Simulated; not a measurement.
System: zincblende CdSe, space group F-43m (No. 216), 2 atoms in the primitive cell, relaxed with r2SCAN; cubic a = 6.136 Å. Run without spin-orbit coupling: PBE, built-in PAW set, 8×8×8 k mesh, 420 eV cutoff, Fermi-Dirac smearing of 0.02 eV. Run with it: PBE, built-in PAW set, 8×8×8 k mesh, 420 eV cutoff, Fermi-Dirac smearing of 0.02 eV. Neither carries moments.

Without spin-orbit coupling the direct gaps are 0.56 eV at Γ and 3.08 eV at L.

What does spin-orbit coupling change near the gap?

Answer. The threefold valence top at Γ (six states with spin) splits into a fourfold level on top and a twofold one 0.36 eV below it, the split-off level. The vertical gap goes from 0.56 to 0.44 eV at Γ and from 3.08 to 2.96 eV at L. A third of the splitting is 0.12 eV, which accounts for the change at Γ: the fourfold level rises by about that much. The smallest gap over all k points computed narrows from 0.56 eV (valence top at Γ, conduction bottom at Γ) to 0.44 eV.

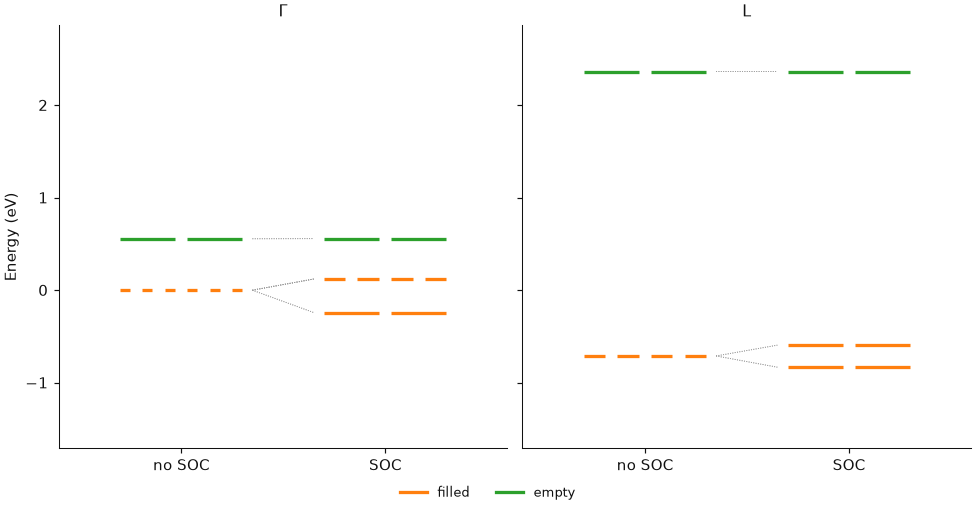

Levels at Γ and L, each bar one state with spin counted. Zero is the valence top without spin-orbit coupling, and the two sets are aligned on the mean of the six top valence states at Γ.

LDA, GGA and most meta-GGA functionals understate gaps. The usual form of CdSe is wurtzite, though both occur.

Time and hardware: of two timed runs behind this (inputs of 2 atoms), the shorter took 9 s of wall time and the longer 10 s, on 2 threads of Arm Neoverse V1 (where recorded). Of these: PBE single point, 9 s. Launch command: `dft run input.yaml --threads 2 --pin off --max-ram 2211MiB --backend cpu --events-out ev --progress --plain --runs-dir out`. Some hosts were shared with other jobs. The program was a development build.
